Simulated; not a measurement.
Al2Ru

```cif
data_structure
_symmetry_space_group_name_H-M 'P 1'
_symmetry_Int_Tables_number 1
_cell_length_a 4.2175
_cell_length_b 4.2175
_cell_length_c 2.8613
_cell_angle_alpha 90.000
_cell_angle_beta 90.000
_cell_angle_gamma 90.000
_cell_volume 50.90
loop_
_atom_site_label
_atom_site_type_symbol
_atom_site_fract_x
_atom_site_fract_y
_atom_site_fract_z
_atom_site_occupancy
Al1 Al 0.00000 0.50000 0.50000 1
Al2 Al 0.50000 0.00000 0.50000 1
Ru1 Ru 0.00000 0.00000 0.00000 1
```

Space group P4/mmm; a structure generated by program, which may or may not match a known phase; computed without spin polarisation.

Computed with DFT PBE, scalar-relativistic, plane waves, PAW.

What can the converged valence pseudo-density and electron localisation function tell about the bonding?

Al–Ru (2.55 Å): the density is about 0.39 e/Å³ at the midpoint; the ELF is about 0.40 at the midpoint.

Metal or insulator at this level of theory?

It has no gap at the Fermi level at this level of theory.

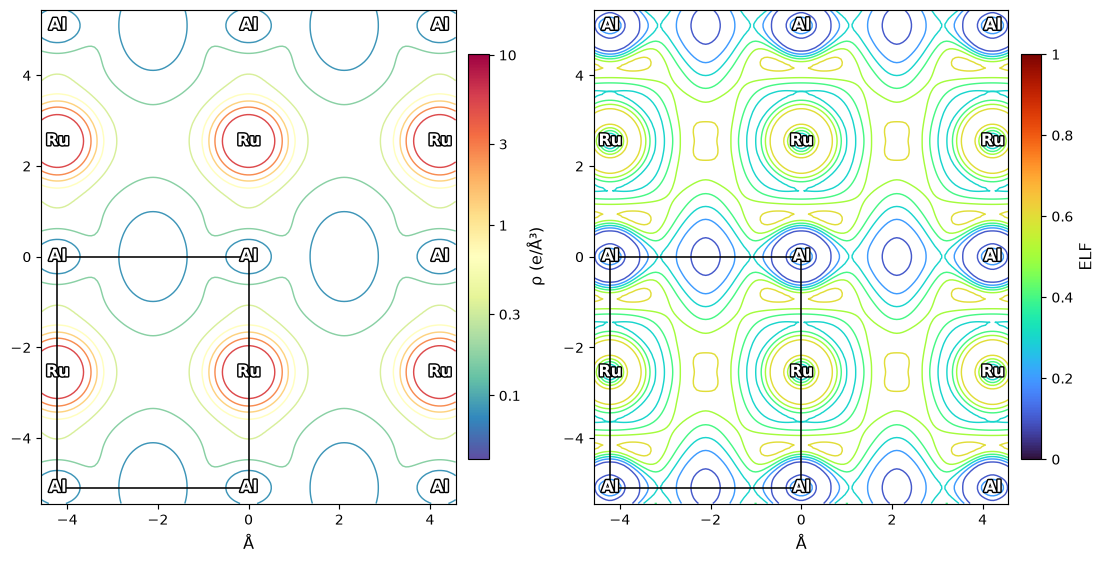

Computed valence pseudo-density and electron localisation function on the (101̄) plane of the conventional cell, in this order. 

Core electrons are frozen (PAW), and the valence fields are smoothed inside the atomic spheres.

Run time: the PBE cell relaxation behind this (3 atoms in its input) took 44 s (wall time) on one thread of Intel Xeon Platinum 8259CL (Skylake/Cascade Lake), with a peak memory of 0.55 GiB. Command: `dft run input.yaml --threads 1 --pin off --max-ram 2560MiB --backend cpu --events-out ev --progress --plain --runs-dir out`. The host was shared, so the time is rough. The program was a development build.
